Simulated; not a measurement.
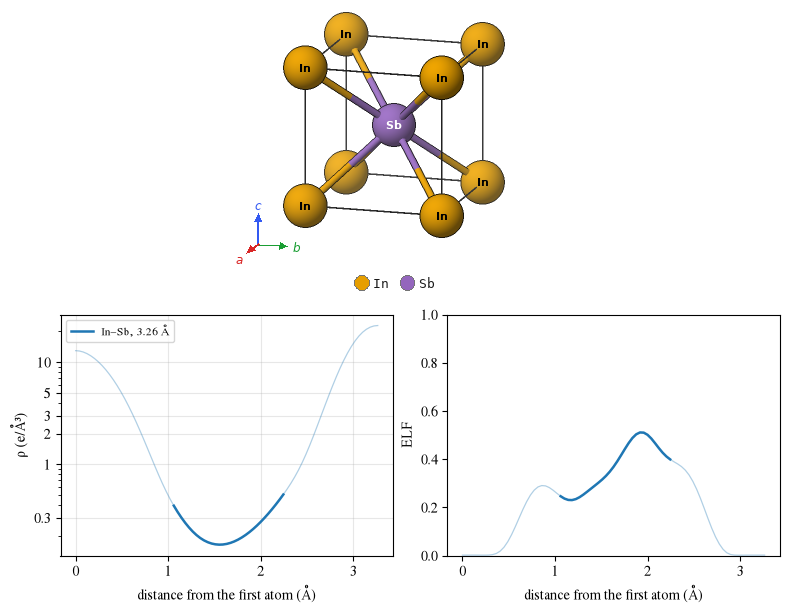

Figure. InSb. Valence electron density and ELF along straight lines between neighbouring atoms. Thin, pale parts lie inside the atomic spheres. The structure is drawn too.

Space group Pm-3m; started from the CsCl prototype, which need not be the ambient phase.

The calculation used DFT, PBE, plane waves, PAW.

In a PAW calculation such maps are meaningful between the atoms, not at the nuclei.

What can be read from the curves?

In–Sb (3.26 Å): the density is about 0.17 e/Å³ at the midpoint; the ELF is about 0.35 at the midpoint: no shared electron pair shows on this line.

The PBE single point behind this (2 atoms in its input) took 1 s of wall time on 4 threads of Arm Neoverse N1. The host was shared with other jobs. The program was a development build.
